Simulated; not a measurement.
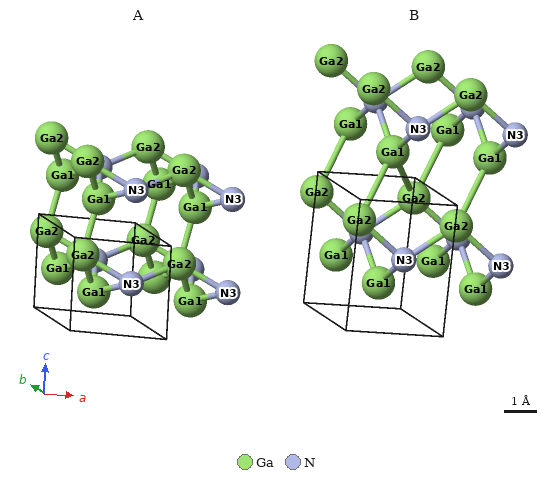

Two geometries of a crystal of Ga2N (a generated structure, set up in C2) (coarse preliminary run), drawn at one scale. One is the start of a relaxation, the other its converged end. The picture is a ball-and-stick view of the cell of the calculation, repeated 2 × 2 × 2 with one cell outlined, seen slightly off an axis.

These are results of DFT PBE, scalar-relativistic, plane waves, PAW, not measurements. Settings: plane-wave cutoff 420 eV; k-point mesh 6 × 6 × 6; occupations gaussian; smearing width 0.1 eV; no spin polarisation; cell and atoms relaxed; force threshold 0.04 eV/Å; at most 70 steps.

Q: Which of the two is the end point?

A: Structure B is the relaxed one. Over 19 accepted moves (22 points after the start) the energy falls by 8.236 eV per cell of the calculation. Largest force component: 14 eV/Å at the start, 0.003 eV/Å at the end. Pressure: 124.62 GPa at the start and 0.01 GPa at the end. At 3 points the geometry stayed and the basis and grid were re-selected for the new cell (energy shift of 0.261 eV per cell of the calculation at most each time). The largest moves relative to the cell, 0.62 Å, are those of Ga1 and Ga2. Ga1 goes along [3 2 −1]. Largest moves by element: Ga 0.62 Å, N 0.25 Å. The drawn cell changes as follows: a = b 3.222 → 3.166 Å (−1.7 %), c 3.222 → 4.389 Å (+36.2 %), α 97.6° → 90.0°, β 97.6° → 90.0°, γ 97.6° → 107.3°; the volume changes by +29.3 %. Some distances before and after: Ga1–Ga2 4.110 → 2.680 Å, Ga1–Ga2 (another image) 1.811 → 3.109 Å, Ga1–Ga2 (another image) 1.877 → 2.677 Å, Ga1–N3 1.811 → 2.011 Å. Near contacts open: Ga1–Ga2 (1.81 → 3.11 Å). Among the angles between lasting bonds that change: Ga1–N3–Ga2 60.0° → 101.3°, Ga1–N3–Ga2 125.7° → 101.3°, Ga1–N3–Ga2 105.3° → 124.3°. The space group (tolerance 0.01 Å) goes from C2 (No. 5) to C222 (No. 21). The run took 2.4 min on 1 thread of Arm Neoverse V1, with other jobs on the host, peak memory 0.37 GiB.
